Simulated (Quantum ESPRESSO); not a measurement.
**Single-point calculation, with input and output: MgSe**

- system: MgSe (6 atoms in the cell)
- method: Kohn-Sham DFT of a periodic cell, PBE, SSSP 1.3 efficiency PBE, no spin polarisation (Quantum ESPRESSO 7.5)

The structure was made by swapping elements on the sites of another compound; it need not be a known phase.

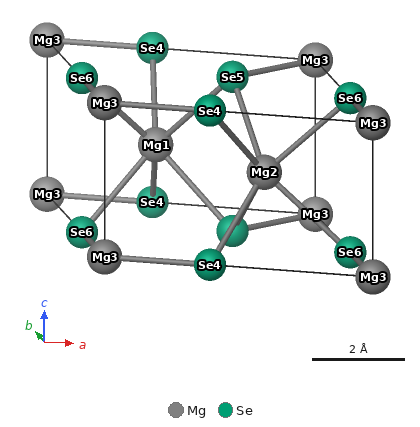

Figure 1. The input geometry (ball-and-stick view of the cell of the calculation, seen slightly off an axis; atoms are numbered from 1 in the order of the input). An atom can appear more than once, as a periodic image.

## Results in brief

```tsv
quantity	value
outcome	converged
space group (tolerance 0.01 Å)	P-62m (189)
electrons treated	24
free energy	−3156.0856 eV
Fermi energy	6.951 eV
gap on the k-point mesh	0.14 eV
pressure	19.60 GPa
largest force (length of the vector)	0.817 eV/Å
hardware	1 thread of Intel Xeon (Sapphire Rapids), 16 GiB of memory available, shared host
wall time	90 s
peak memory	0.5 GiB
```

## Remarks

The cell is under a pressure of 19.6 GPa at this level, so it is not at its volume of zero pressure.

## The input
```
&CONTROL
  calculation = 'scf'
  prefix = 'pwscf'
  outdir = './tmp'
  pseudo_dir = './pseudo'
  tprnfor = .true.
  tstress = .true.
  disk_io = 'nowf'
/
&SYSTEM
  ibrav = 0
  nat = 6
  ntyp = 2
  ecutwfc = 55
  ecutrho = 440
  nbnd = 19
  occupations = 'smearing'
  smearing = 'fd'
  degauss = 0.00367493
/
&ELECTRONS
  conv_thr = 1.2d-09
  electron_maxstep = 120
  mixing_beta = 0.5
/
ATOMIC_SPECIES
Mg    24.3050 Mg.pbe-n-kjpaw_psl.0.3.0.UPF
Se    78.9710 Se_pbe_v1.uspp.F.UPF
CELL_PARAMETERS angstrom
   6.1688554000    0.0000000000    0.0000000000
  -3.0844277000    5.3423854900    0.0000000000
   0.0000000000    0.0000000000    3.4560311900
ATOMIC_POSITIONS crystal
Mg     0.3333333300    0.6666666700    0.5000000000
Mg     0.6666666700    0.3333333300    0.5000000000
Mg     0.0000000000    0.0000000000    0.0000000000
Se     0.3928500100    0.0000000000    0.0000000000
Se     0.6071499900    0.6071499900    0.0000000000
Se     0.0000000000    0.3928500100    0.0000000000
K_POINTS automatic
5 5 8 0 0 0
```

Launch command:
```bash
OMP_NUM_THREADS=1 pw.x -in pw.in > pw.out
```

## The program's output
```
This program is part of the open-source Quantum ESPRESSO suite
     for quantum simulation of materials; please cite
         "P. Giannozzi et al., J. Phys.:Condens. Matter 21 395502 (2009);
         "P. Giannozzi et al., J. Phys.:Condens. Matter 29 465901 (2017);
         "P. Giannozzi et al., J. Chem. Phys. 152 154105 (2020);
          URL
     in publications or presentations arising from this work. More details at

     file Mg.pbe-n-kjpaw_psl.0.3.0.UPF: wavefunction(s)  3S renormalized
     Message from routine setup:
     using ibrav=0 with symmetry is DISCOURAGED, use correct ibrav instead

     G-vector sticks info
     --------------------
     sticks:   dense  smooth     PW     G-vecs:    dense   smooth      PW
     Sum        4105    2065    595               119719    42415    6575

     Using Slab Decomposition

     bravais-lattice index     =            0
     lattice parameter (alat)  =      11.6574  a.u.
     unit-cell volume          =     768.6242 (a.u.)^3
     number of atoms/cell      =            6
     number of atomic types    =            2
     number of electrons       =        24.00
     number of Kohn-Sham states=           19
     kinetic-energy cutoff     =      55.0000  Ry
     charge density cutoff     =     440.0000  Ry
     scf convergence threshold =      1.2E-09
     mixing beta               =       0.5000
     number of iterations used =            8  plain     mixing
     Exchange-correlation= SLA  PW   PBE  PBE
                           (   1   4   3   4   0   0   0)

     celldm(1)=  11.657447  celldm(2)=   0.000000  celldm(3)=   0.000000
     celldm(4)=   0.000000  celldm(5)=   0.000000  celldm(6)=   0.000000

     crystal axes: (cart. coord. in units of alat)
               a(1) = (   1.000000   0.000000   0.000000 )
               a(2) = (  -0.500000   0.866025   0.000000 )
               a(3) = (   0.000000   0.000000   0.560239 )

     reciprocal axes: (cart. coord. in units 2 pi/alat)
               b(1) = (  1.000000  0.577350 -0.000000 )
               b(2) = (  0.000000  1.154701  0.000000 )
               b(3) = (  0.000000 -0.000000  1.784954 )

     PseudoPot. # 1 for Mg read from file:
     Mg.pbe-n-kjpaw_psl.0.3.0.UPF
     Pseudo is Projector augmented-wave + core cor, Zval =  2.0
     Generated using "atomic" code by A. Dal Corso  v.5.0.99 svn rev. 10869
     Shape of augmentation charge: PSQ
     Using radial grid of 1129 points,  4 beta functions with:
                l(1) =   0
                l(2) =   0
                l(3) =   1
                l(4) =   1
     Q(r) pseudized with 0 coefficients

     PseudoPot. # 2 for Se read from file:
     Se_pbe_v1.uspp.F.UPF
     Pseudo is Ultrasoft + core correction, Zval =  6.0
     Generated by new atomic code, or converted to UPF format
     Using radial grid of  877 points,  6 beta functions with:
                l(1) =   0
                l(2) =   0
                l(3) =   1
                l(4) =   1
                l(5) =   2
                l(6) =   2
     Q(r) pseudized with  8 coefficients,  rinner =    1.300   1.300   1.300
                                                       1.300   1.300

     atomic species   valence    mass     pseudopotential
     Mg                2.00    24.30500     Mg( 1.00)
     Se                6.00    78.97100     Se( 1.00)

     12 Sym. Ops. (no inversion) found

   Cartesian axes

     site n.     atom                  positions (alat units)
         1        Mg     tau(   1) = (  -0.0000000   0.5773503   0.2801193  )
         2        Mg     tau(   2) = (   0.5000000   0.2886751   0.2801193  )
         3        Mg     tau(   3) = (   0.0000000   0.0000000   0.0000000  )
         4        Se     tau(   4) = (   0.3928500   0.0000000   0.0000000  )
         5        Se     tau(   5) = (   0.3035750   0.5258073   0.0000000  )
         6        Se     tau(   6) = (  -0.1964250   0.3402181   0.0000000  )

     number of k points=    25  Fermi-Dirac smearing, width (Ry)=  0.0037
                       cart. coord. in units 2pi/alat
        k(    1) = (   0.0000000   0.0000000   0.0000000), wk =   0.0100000
        k(    2) = (   0.0000000   0.0000000   0.2231192), wk =   0.0200000
        k(    3) = (   0.0000000   0.0000000   0.4462384), wk =   0.0200000
        k(    4) = (   0.0000000   0.0000000   0.6693576), wk =   0.0200000
        k(    5) = (   0.0000000   0.0000000  -0.8924768), wk =   0.0100000
        k(    6) = (   0.0000000   0.2309401   0.0000000), wk =   0.0600000
        k(    7) = (   0.0000000   0.2309401   0.2231192), wk =   0.1200000
        k(    8) = (   0.0000000   0.2309401   0.4462384), wk =   0.1200000
        k(    9) = (   0.0000000   0.2309401   0.6693576), wk =   0.1200000
        k(   10) = (   0.0000000   0.2309401  -0.8924768), wk =   0.0600000
        k(   11) = (   0.0000000   0.4618802   0.0000000), wk =   0.0600000
        k(   12) = (   0.0000000   0.4618802   0.2231192), wk =   0.1200000
        k(   13) = (   0.0000000   0.4618802   0.4462384), wk =   0.1200000
        k(   14) = (   0.0000000   0.4618802   0.6693576), wk =   0.1200000
        k(   15) = (   0.0000000   0.4618802  -0.8924768), wk =   0.0600000
        k(   16) = (   0.2000000   0.3464102   0.0000000), wk =   0.0600000
        k(   17) = (   0.2000000   0.3464102   0.2231192), wk =   0.1200000
        k(   18) = (   0.2000000   0.3464102   0.4462384), wk =   0.1200000
        k(   19) = (   0.2000000   0.3464102   0.6693576), wk =   0.1200000
        k(   20) = (   0.2000000   0.3464102  -0.8924768), wk =   0.0600000
        k(   21) = (   0.2000000   0.5773503   0.0000000), wk =   0.0600000
        k(   22) = (   0.2000000   0.5773503   0.2231192), wk =   0.1200000
        k(   23) = (   0.2000000   0.5773503   0.4462384), wk =   0.1200000
        k(   24) = (   0.2000000   0.5773503   0.6693576), wk =   0.1200000
        k(   25) = (   0.2000000   0.5773503  -0.8924768), wk =   0.0600000

     Dense  grid:   119719 G-vectors     FFT dimensions: (  80,  80,  45)

     Smooth grid:    42415 G-vectors     FFT dimensions: (  60,  60,  32)

     Initial potential from superposition of free atoms

     starting charge      23.9970, renormalised to      24.0000
     Starting wfcs are   24 randomized atomic wfcs

     Self-consistent Calculation

     iteration #  1     ecut=    55.00 Ry     beta= 0.50
     Davidson diagonalization with overlap
     ethr =  1.00E-02,  avg # of iterations =  4.5

     total energy              =    -231.90422748 Ry
     estimated scf accuracy    <       0.31739572 Ry

     iteration #  2     ecut=    55.00 Ry     beta= 0.50
     Davidson diagonalization with overlap
     ethr =  1.32E-03,  avg # of iterations =  2.1

     total energy              =    -231.96415522 Ry
     estimated scf accuracy    <       0.01846212 Ry

     iteration #  3     ecut=    55.00 Ry     beta= 0.50
     Davidson diagonalization with overlap
     ethr =  7.69E-05,  avg # of iterations =  6.4

     total energy              =    -231.96691542 Ry
     estimated scf accuracy    <       0.00357344 Ry

     iteration #  4     ecut=    55.00 Ry     beta= 0.50
     Davidson diagonalization with overlap
     ethr =  1.49E-05,  avg # of iterations =  5.2

     total energy              =    -231.96761934 Ry
     estimated scf accuracy    <       0.00037184 Ry

     iteration #  5     ecut=    55.00 Ry     beta= 0.50
     Davidson diagonalization with overlap
     ethr =  1.55E-06,  avg # of iterations =  6.6

     total energy              =    -231.96799467 Ry
     estimated scf accuracy    <       0.00000427 Ry

     iteration #  6     ecut=    55.00 Ry     beta= 0.50
     Davidson diagonalization with overlap
     ethr =  1.78E-08,  avg # of iterations =  6.8

     total energy              =    -231.96801126 Ry
     estimated scf accuracy    <       0.00000031 Ry

     iteration #  7     ecut=    55.00 Ry     beta= 0.50
     Davidson diagonalization with overlap
     ethr =  1.28E-09,  avg # of iterations =  5.1

     total energy              =    -231.96801152 Ry
     estimated scf accuracy    <       0.00000002 Ry

     iteration #  8     ecut=    55.00 Ry     beta= 0.50
     Davidson diagonalization with overlap
     ethr =  8.16E-11,  avg # of iterations =  5.2

     End of self-consistent calculation

          k = 0.0000 0.0000 0.0000 (  5277 PWs)   bands (ev):

    -7.6852  -5.9436  -5.9436   0.4654   1.8188   1.8188   2.5942   4.9763
     6.2579   6.2579   6.3521   6.3521   8.0119  10.8432  12.4560  12.4560
    12.8782  12.8782  13.3575

          k = 0.0000 0.0000 0.2231 (  5313 PWs)   bands (ev):

    -7.5734  -5.8521  -5.8520   0.5967   1.9419   1.9419   2.7332   3.7799
     5.5056   5.5056   6.3430   6.3430   8.6902  11.7344  12.0712  12.1398
    12.1398  13.0110  13.3936

          k = 0.0000 0.0000 0.4462 (  5271 PWs)   bands (ev):

    -7.2761  -5.6124  -5.6124   0.9501   1.9990   2.2759   2.2759   3.1218
     4.0202   4.0202   6.5578   6.5578   9.0301  10.0374  10.4713  10.4713
    11.8425  13.5511  13.5511

          k = 0.0000 0.0000 0.6694 (  5266 PWs)   bands (ev):

    -6.9266  -5.3393  -5.3393   0.6664   1.3762   2.6759   2.6759   2.8653
     2.8653   3.6095   6.7974   6.7974   8.5716   8.5977   9.0678   9.0678
    11.6004  14.1084  14.5092

          k = 0.0000 0.0000-0.8925 (  5356 PWs)   bands (ev):

    -6.7603  -5.2135  -5.2135   0.1627   1.5848   2.4082   2.4082   2.9000
     2.9000   3.8643   6.9057   6.9057   8.0132   8.2331   8.5205   8.5205
    11.7593  14.6671  14.7144

          k = 0.0000 0.2309 0.0000 (  5290 PWs)   bands (ev):

    -7.5585  -6.1329  -5.9903   0.5573   1.4452   2.3531   3.3948   5.0807
     5.0982   6.0024   6.2117   6.3171   8.5692  10.8268  11.5649  11.9655
    12.4131  12.9447  13.7356

          k = 0.0000 0.2309 0.2231 (  5297 PWs)   bands (ev):

    -7.4478  -6.0384  -5.8980   0.6868   1.5780   2.4721   3.5120   3.8839
     5.2622   5.3322   5.4564   6.0908   9.1726  11.4172  11.5732  11.8342
    12.4611  12.8563  13.4580

          k = 0.0000 0.2309 0.4462 (  5289 PWs)   bands (ev):

    -7.1537  -5.7905  -5.6563   1.0359   1.9403   2.1371   2.7925   3.7865
     3.8025   4.0017   5.5522   6.3162   9.0939   9.9529  10.6013  11.1777
    12.5958  12.6043  13.5896

          k = 0.0000 0.2309 0.6694 (  5291 PWs)   bands (ev):

    -6.8086  -5.5070  -5.3806   0.8153   1.4601   2.3853   2.6113   2.7680
     3.1966   4.2309   5.8942   6.5707   8.0135   8.5903   9.8298  10.1536
    12.0517  13.0762  13.4078

          k = 0.0000 0.2309-0.8925 (  5286 PWs)   bands (ev):

    -6.6447  -5.3758  -5.2533   0.3161   1.6745   2.1386   2.3282   2.6393
     3.3859   4.4194   6.0716   6.6873   7.4689   8.0505   9.3205   9.8475
    12.1240  12.8285  13.4735

          k = 0.0000 0.4619 0.0000 (  5316 PWs)   bands (ev):

    -7.2313  -6.5622  -6.0608   0.5767   1.8480   3.1404   3.4825   4.5500
     5.3465   5.4760   5.8859   6.2634   8.7424  10.0672  10.7883  11.5311
    11.9916  12.6496  13.3298

          k = 0.0000 0.4619 0.2231 (  5301 PWs)   bands (ev):

    -7.1237  -6.4618  -5.9674   0.7101   1.9693   3.2193   3.5924   4.2995
     4.6470   4.9213   5.3642   5.5842   9.0533  10.8137  10.8737  11.8556
    12.2079  12.9400  13.4817

          k = 0.0000 0.4619 0.4462 (  5297 PWs)   bands (ev):

    -6.8384  -6.1973  -5.7229   1.0730   2.2713   2.4865   3.3015   3.6638
     3.8309   3.9044   4.9237   5.8388   8.8407   9.9068  10.9172  11.6342
    12.3884  12.5653  13.4170

          k = 0.0000 0.4619 0.6694 (  5284 PWs)   bands (ev):

    -6.5055  -5.8920  -5.4433   1.2102   1.5194   1.9898   2.6585   2.7897
     3.9693   4.2488   5.2377   6.1387   7.6159   9.2370  10.7115  11.1740
    11.5614  12.3641  12.7384

          k = 0.0000 0.4619-0.8925 (  5286 PWs)   bands (ev):

    -6.3482  -5.7495  -5.3141   0.7252   1.5421   1.7503   2.2143   2.9704
     4.1382   4.4214   5.3937   6.2797   7.0457   8.7932  10.5454  10.8321
    11.6219  12.0766  12.8847

          k = 0.2000 0.3464 0.0000 (  5292 PWs)   bands (ev):

    -7.3247  -6.4170  -6.0839   0.8496   1.2701   3.3053   3.4027   4.5816
     5.2717   5.6694   5.9941   6.2500   8.7539  10.2589  10.9495  10.9508
    12.1301  12.4991  14.2706

          k = 0.2000 0.3464 0.2231 (  5293 PWs)   bands (ev):

    -7.2161  -6.3185  -5.9901   0.9745   1.4056   3.4141   3.4632   4.1975
     4.7100   5.0614   5.3584   5.7587   9.1685  10.5346  11.1817  11.7148
    12.3032  12.4722  13.5436

          k = 0.2000 0.3464 0.4462 (  5288 PWs)   bands (ev):

    -6.9282  -6.0596  -5.7441   1.3100   1.7769   2.3801   3.4404   3.7543
     3.7939   3.8687   5.0274   5.9888   8.9892  10.1027  10.3407  11.7727
    11.9849  12.7079  13.1684

          k = 0.2000 0.3464 0.6694 (  5304 PWs)   bands (ev):

    -6.5916  -5.7619  -5.4627   1.0942   1.7092   2.2373   2.2546   2.6273
     4.0758   4.1788   5.3903   6.2502   7.8857   8.7445  10.6275  11.0466
    11.7133  12.1652  12.9972

          k = 0.2000 0.3464-0.8925 (  5298 PWs)   bands (ev):

    -6.4324  -5.6233  -5.3324   0.6046   1.7620   1.9405   2.1570   2.5031
     4.2442   4.3371   5.5773   6.3707   7.3421   8.2092  10.6105  10.7065
    11.6369  11.6720  13.2840

          k = 0.2000 0.5774 0.0000 (  5312 PWs)   bands (ev):

    -7.0276  -6.7385  -6.1497   0.9607   2.0007   2.0562   4.4033   4.6806
     5.3873   5.5097   5.7445   6.2029   8.7909   9.6329  10.2026  11.0506
    11.4568  12.2664  14.3141

          k = 0.2000 0.5774 0.2231 (  5291 PWs)   bands (ev):

    -6.9220  -6.6361  -6.0548   1.0904   2.1269   2.1633   4.4690   4.4817
     4.7737   4.7838   5.2683   5.4786   9.0423  10.0461  10.4219  11.9910
    12.0362  12.3110  13.5289

          k = 0.2000 0.5774 0.4462 (  5288 PWs)   bands (ev):

    -6.6428  -6.3658  -5.8059   1.4406   2.3656   2.4381   2.9013   3.1474
     3.7194   4.7891   5.0232   5.7171   8.8937  10.0666  10.5049  11.2867
    11.7161  11.7614  14.0598

          k = 0.2000 0.5774 0.6694 (  5300 PWs)   bands (ev):

    -6.3180  -6.0530  -5.5205   1.4603   1.7479   1.9265   2.4903   2.8843
     3.0145   5.1030   5.3041   5.9899   7.8383   9.3306  10.1025  11.2264
    11.5053  12.0897  13.1129

          k = 0.2000 0.5774-0.8925 (  5294 PWs)   bands (ev):

    -6.1653  -5.9065  -5.3882   0.9887   1.3303   2.0418   2.1082   3.0437
     3.2263   5.2531   5.4345   6.1163   7.3058   8.8783   9.6560  11.6823
    11.8953  12.0196  12.5915

     the Fermi energy is     6.9509 ev

!    total energy              =    -231.96801154 Ry
     estimated scf accuracy    <          9.1E-10 Ry
     smearing contrib. (-TS)   =      -0.00016821 Ry
     internal energy E=F+TS    =    -231.96784333 Ry

     The total energy is F=E-TS. E is the sum of the following terms:
     one-electron contribution =       8.17889706 Ry
     hartree contribution      =       8.86740142 Ry
     xc contribution           =     -94.84513653 Ry
     ewald contribution        =     -60.26565151 Ry
     one-center paw contrib.   =     -93.90335377 Ry

     convergence has been achieved in   8 iterations

     Forces acting on atoms (cartesian axes, Ry/au):

     atom    1 type  1   force =     0.00000000    0.00000000    0.00000000
     atom    2 type  1   force =     0.00000000    0.00000000    0.00000000
     atom    3 type  1   force =     0.00000000   -0.00000000    0.00000000
     atom    4 type  2   force =    -0.03179357    0.00000000    0.00000000
     atom    5 type  2   force =     0.01589678    0.02753404    0.00000000
     atom    6 type  2   force =     0.01589678   -0.02753404    0.00000000

     Total force =     0.055068     Total SCF correction =     0.000002

     Computing stress (Cartesian axis) and pressure

          total   stress  (Ry/bohr**3)                   (kbar)     P=      196.03
   0.00145367   0.00000000  -0.00000000          213.84        0.00       -0.00
   0.00000000   0.00145367  -0.00000000            0.00      213.84       -0.00
  -0.00000000  -0.00000000   0.00109037           -0.00       -0.00      160.40

=------------------------------------------------------------------------------=
   JOB DONE.
=------------------------------------------------------------------------------=
```

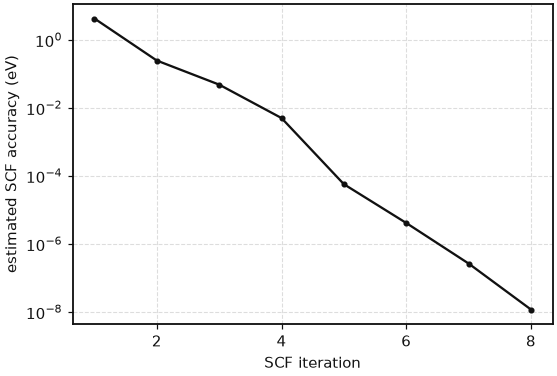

Figure 2. Convergence of the self-consistent field: estimated SCF accuracy against the iteration. The field takes 8 iterations in all.

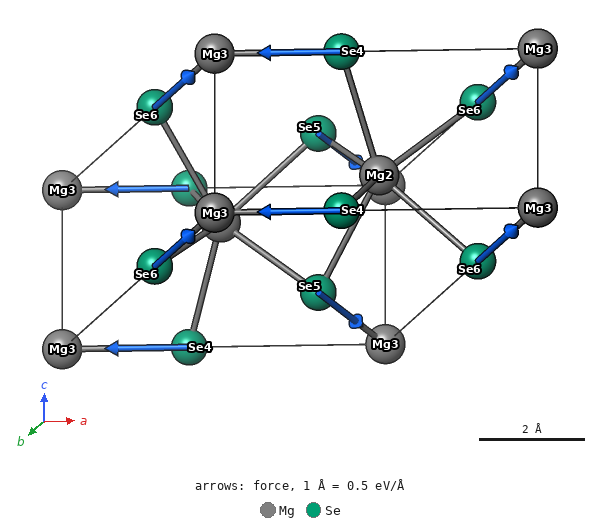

Figure 3. Forces on the atoms as blue arrows (ball-and-stick view of the cell of the calculation, seen at an oblique angle; atoms are numbered from 1 in the order of the input). The largest act on all 3 Se atoms (0.82 eV/Å). The geometry is not a stationary point of this energy.
